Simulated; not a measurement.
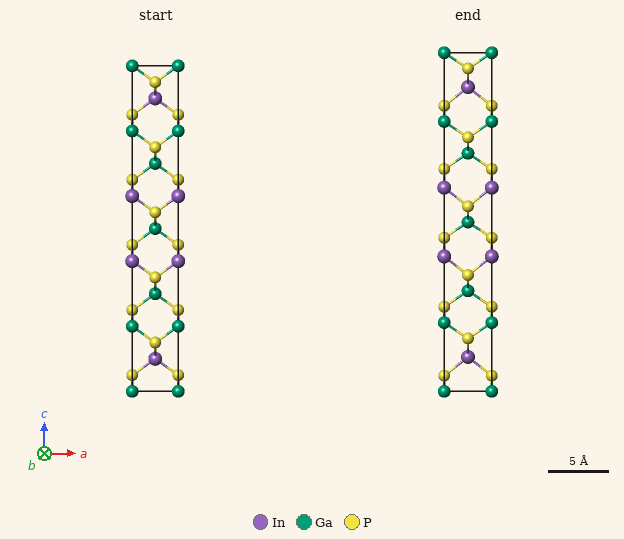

The structure of solid In$_{2}$Ga$_{3}$P$_{5}$ (a generated structure, set up in I-4m2) (coarse preliminary run) before (left) and after (right) a relaxation, at one scale.

A ball-and-stick model of the conventional cell (2 times the calculation's cell), seen along the b axis. Lengths and directions refer to the drawn axes.

Computed with an electronic-structure code, DFT PBE, scalar-relativistic, plane waves, PAW. Settings: plane-wave cutoff 420 eV; k-point mesh 6 × 6 × 6; occupations gaussian; smearing width 0.1 eV; no spin polarisation; cell and atoms relaxed; force threshold 0.04 eV/Å; at most 70 steps.

Question: What changed between the two?

Answer: The largest moves relative to the cell, 0.19 Å, are those of P atoms. By element the largest moves are P 0.19 Å, Ga 0.09 Å, In 0.04 Å. The drawn cell changes as follows: a = b 3.882 → 4.011 Å (+3.3 %), c 27.450 → 28.556 Å (+4.0 %); the volume changes by +11.0 %. Among the contacts that change: In–P 2.377 → 2.548 Å, Ga–P 2.377 → 2.412 Å. Among the angles between lasting bonds that change: In–P–In 109.5° → 103.8°, P–In–P 109.5° → 103.8°, P–Ga–P 109.5° → 113.0°. The space group stays I-4m2 (No. 119). Over 2 accepted moves (3 points after the start) the energy falls by 122 meV per atom. The largest force component goes from 2.1 to 0.024 eV/Å. Pressure: 10.65 GPa at the start and 0.10 GPa at the end. At 1 point the geometry stayed and the basis and grid were re-selected for the new cell (energy shift of 0.7 meV per atom at most each time).

Timing: the PBE cell relaxation behind this (10 atoms in its input) took 34 s (wall time) on 4 threads of Intel Xeon Platinum 8488C (Sapphire Rapids), with a peak memory of 0.82 GiB. The command was `dft run input.yaml --threads 4 --pin off --max-ram 8192MiB --backend cpu --events-out ev --progress --plain --runs-dir out`. The host was shared, so the time is rough. The program was a development build.
